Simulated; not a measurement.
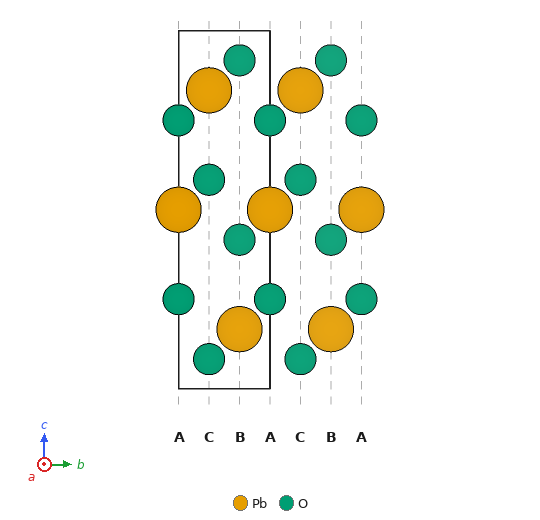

The picture looks along a close-packed row of the hexagonal mesh; c points upwards. The dashed lines mark the three columns A (0, 0), B (1/3, 2/3) and C (2/3, 1/3). The sequence starts with the first layer at or above the cell's origin.

The compound is PbO₂ (space group R-3m, No. 166), taken as the input geometry of an electronic-structure calculation (not necessarily at equilibrium); the starting structure was generated, so it need not be a known form of this composition.

Question: Give the sequence of layers in one repeat, with element and column.

Answer: O(C) – Pb(B) – O(A) – O(B) – Pb(A) – O(C) – O(A) – Pb(C) – O(B) (nine layers in 11.82 Å).

Question: How are the O layers alone stacked?

Answer: O layers alone: CABCAB, the cubic type.

Question: Which positions between or in the O layers do the other atoms fill?

Answer: Pb: three octahedral sites (per hexagonal cell). Three of the six gaps between O layers are empty, 1.96 Å wide.

The PBE+D3(BJ) single point behind this (3 atoms in its input) needed 63 s of wall time on one thread of Arm Neoverse V2, with a peak memory of 0.78 GiB. The host was shared with other jobs. The program was a development build.
